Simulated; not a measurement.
Input

```
crystal:
  lattice:
    - [-2.7, 2.7, 3.85]
    - [2.7, -2.7, 3.85]
    - [2.7, 2.7, -3.85]
  atoms:
    - { symbol: Sr, position: [0.75, 0.25, 0.5] }
    - { symbol: Sr, position: [0.25, 0.75, 0.5] }
    - { symbol: Ti, position: [0.0, 0.0, 0.0] }
    - { symbol: Ti, position: [0.5, 0.5, 0.0] }
    - { symbol: O, position: [0.25, 0.25, 0.0] }
    - { symbol: O, position: [0.75, 0.75, 0.0] }
    - { symbol: O, position: [0.77, 0.27, 0.04] }
    - { symbol: O, position: [0.23, 0.73, 0.96] }
    - { symbol: O, position: [0.27, 0.23, 0.5] }
    - { symbol: O, position: [0.73, 0.77, 0.5] }
scf:
  occupations: { method: fixed }
output:
  forces: true
  stress: true
  eigenvalues: true
  write_density: true
  write_potential: true
  elf: true
  volumetric_format: npy
hamiltonian:
  xc: hse06
basis:
  ecutwfc: 560
kpoints:
  mp_grid: { grid: [3, 3, 3] }
relax:
  f_tol: 0.003
  max_steps: 60
  cell: { stress_tol: 0.03, p_target: 10 }
```

Command:

```sh
dft run input.yaml --threads 2 --pin off --max-ram 6144MiB --backend cpu --events-out ev --progress --plain --runs-dir out
```

Below, planes, directions and counts refer to the conventional cell (a = 5.41 Å, b = 5.41 Å, c = 7.69 Å, α = 90.00°, β = 90.00°, γ = 90.00°).

The fields are those of the relaxed geometry.

Space group I4/mcm; a generated structure, not necessarily the stable one; computed pressure about 10 GPa in this cell; computed without spin polarisation.

These are results of DFT HSE06, scalar-relativistic, plane waves, PAW, not measurements.

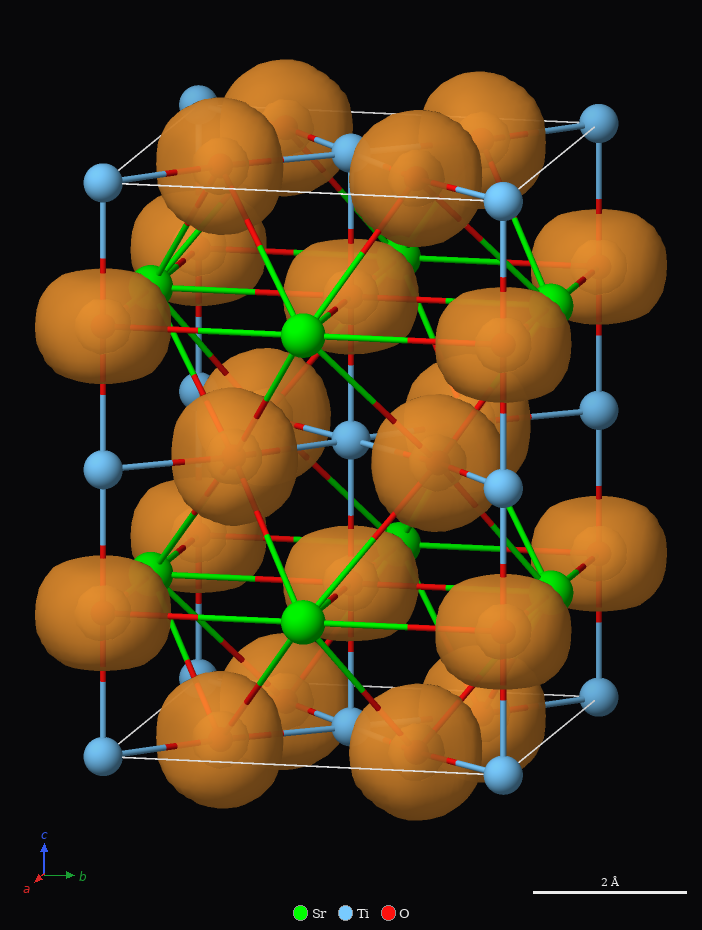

SrTiO3. Isosurface of the ELF at 0.7 (orange), seen slightly off an axis. Core shells and regions of very low density are left out. Sticks mark near contacts.

Core electrons are frozen (PAW), and the valence fields are smoothed inside the atomic spheres.

Identify the bonds, lone pairs and shells in this picture.

Answer. The ELF exceeds this value in twelve regions wrapped around O (the valence shell of each), counted in one cell of 20 atoms. Regions shared between cells count once.

Values along some short contacts:
Ti–O (1.92 Å): the ELF peaks at about 0.80 in the valence shell of O, 0.6 Å from its nucleus, and is about 0.20 at the midpoint (no shared electron pair shows on this line). Sr–O (2.60 Å): the ELF peaks at about 0.85 in the valence shell of O, 0.7 Å from its nucleus, and drops to about 0.05 between the two atoms: an ionic contact with no shared pair.

Metal or insulator at this level of theory?

Answer. It is gapped, with a Kohn–Sham gap of 3.6 eV on the k-point mesh (the band edges may lie off the mesh, which would make the gap smaller).

The HSE06 cell relaxation behind this (10 atoms in its input) took 3.7 min of wall time on 2 threads of Intel Xeon Platinum 8375C (Ice Lake), with a peak memory of 1.7 GiB. The host was shared, so the time is rough. The program was a development build.
